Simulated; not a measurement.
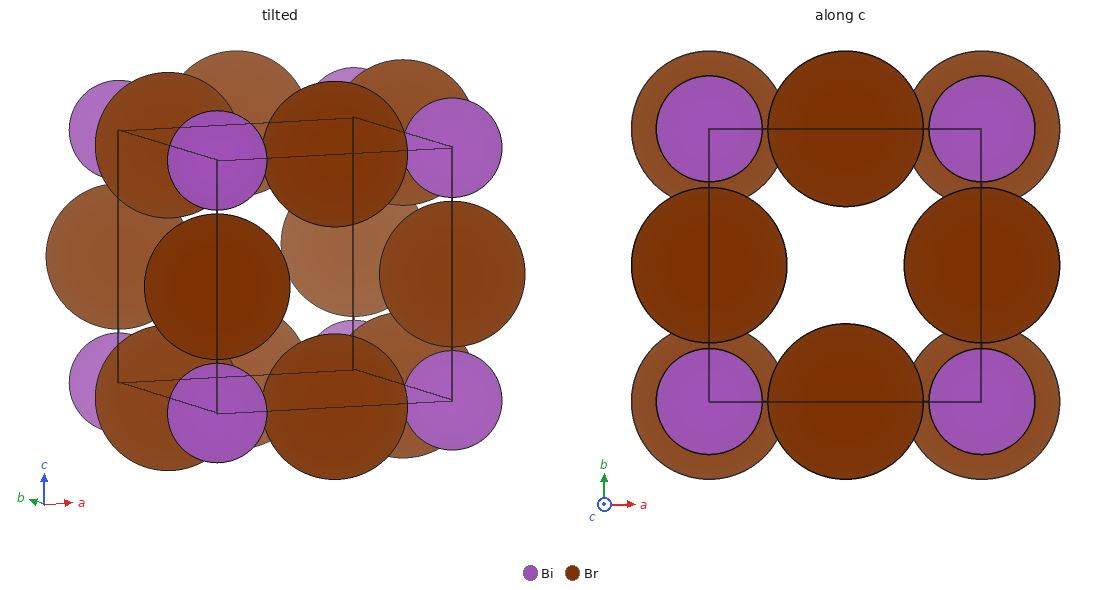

This space-filling model is shown slightly off an axis and along the c axis. Lines trace the edges of the conventional unit cell.

BiBr₃, ReO₃ type, space group Pm-3m (No. 221), a = 5.735 Å, b = 5.735 Å, c = 5.735 Å, α = 90.00°, β = 90.00°, γ = 90.00°. It goes back to a structure type filled with these elements by a generator (whether the compound takes this form wasn't checked). The cell was then set to another volume. It was run through an electronic-structure code as a DFT input.

This one geometry was computed with an electronic-structure code (DFT, plane waves, PAW) at six levels of theory: PBE, r2SCAN, LDA, PBE with spin-orbit coupling, PBEsol and HSE06.

Question: Which level gives the highest pressure at this volume, and what does that say about its equilibrium volume?

Answer: Highest: PBE (0.0 GPa) and PBE with spin-orbit coupling (0.2 GPa), which points to the largest equilibrium volume. Lowest, with the smallest volume: LDA (-2.0 GPa). Levels within 0.5 GPa of each other can't be told apart.

Question: How does the band gap change with the level of theory?

Answer: PBE with spin-orbit coupling: a gap of 0.48 eV on the k-mesh; LDA: a gap of 0.70 eV on the k-mesh; PBEsol: a gap of 0.72 eV on the k-mesh; PBE: a gap of 0.80 eV on the k-mesh; r2SCAN: a gap of 1.05 eV on the k-mesh; HSE06: a gap of 1.22 eV on the k-mesh.

Question: Collect the results in a table.

Answer:
| level | cutoff (eV) | k-mesh of the run's cell | gap (eV) | pressure (GPa) |
| --- | --- | --- | --- | --- |
| PBE | 420 | 6×6×6 | 0.80 | 0.0 |
| r2SCAN | 500 | 6×6×6 | 1.05 | -0.7 |
| LDA | 420 | 6×6×6 | 0.70 | -2.0 |
| PBE with spin-orbit coupling | 420 | 6×6×6 | 0.48 | 0.2 |
| PBEsol | 420 | 6×6×6 | 0.72 | -1.2 |
| HSE06 | 420 | 4×4×4 | 1.22 | -0.7 |

Gaps are taken on the k-mesh, the band path or extra points of each run.

Wall times with 4 atoms in the input: PBE single point, 2.5 s; PBEsol single point, 3.1 s; LDA single point, 3.1 s; r2SCAN single point, 8.4 s; PBE single point with spin-orbit coupling, 22 s; HSE06 single point, 46 s. They ran on 2 threads of Arm Neoverse V2. Launch command: `dft run input.yaml --threads 2 --pin off --max-ram 2662MiB --backend cpu --events-out ev --progress --plain --runs-dir out`. Each time covers all that its run computed. The hosts were shared with other jobs. The program was a development build.
